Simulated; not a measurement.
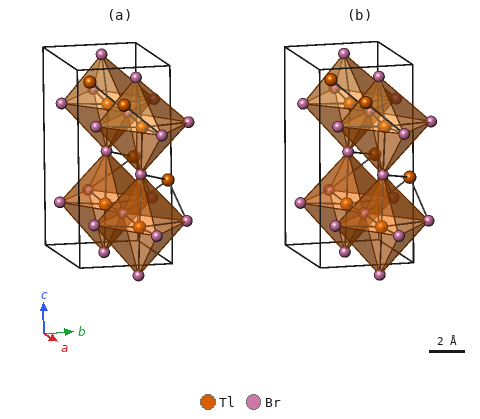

The structure of crystalline Tl2Br3 (a generated structure, set up in P1) (coarse preliminary run) before (left) and after (right) a relaxation, at one scale.

Style: polyhedral. Shown: the cell of the calculation, repeated 2 × 1 × 1 with one cell outlined, slightly off an axis.

Theory: DFT PBE, scalar-relativistic, plane waves, PAW. (plane-wave cutoff 420 eV; k-point mesh 4 × 4 × 2; occupations gaussian; smearing width 0.1 eV; no spin polarisation; cell and atoms relaxed; force threshold 0.04 eV/Å; at most 70 steps)

Q: Summarise the run.

A: The atom that moves furthest relative to the cell is a Tl atom (0.14 Å along [1 −2 2]). Largest moves by element: Tl 0.14 Å, Br 0.09 Å. Cell: a 5.822 → 5.830 Å (+0.1 %), b 5.822 → 5.843 Å (+0.4 %), c 11.847 → 11.864 Å (+0.1 %), α 92.6° → 91.7°, β 92.1° → 91.8°, γ 91.3° → 90.7°. Volume +0.7 %. Among the contacts that change: Br–Tl 3.059 → 3.209 Å, Br–Tl 3.290 → 3.394 Å, Br–Tl 2.816 → 2.900 Å, Br–Tl 3.101 → 3.182 Å. Bond angles that change, for instance: Br–Tl–Br 96.5° → 94.3°, Br–Tl–Br 94.0° → 91.8°. The space group stays P1 (No. 1). After 2 accepted moves (3 points after the start) the energy has fallen by 4.4 meV per atom. The largest force component goes from 0.21 to 0.015 eV/Å. Pressure: 0.53 GPa at the start and 0.07 GPa at the end. At 1 point the geometry stayed and the basis and grid were re-selected for the new cell (energy shift of less than 0.05 meV per atom at most each time).

Timing: the PBE cell relaxation behind this (10 atoms in its input) took 2.2 min (wall time) on one thread of Arm Neoverse V2, with a peak memory of 0.67 GiB. Launch command: `dft run input.yaml --threads 1 --pin off --max-ram 2048MiB --backend cpu --events-out ev --progress --plain --runs-dir out`. The host was shared, and the program was a development build.
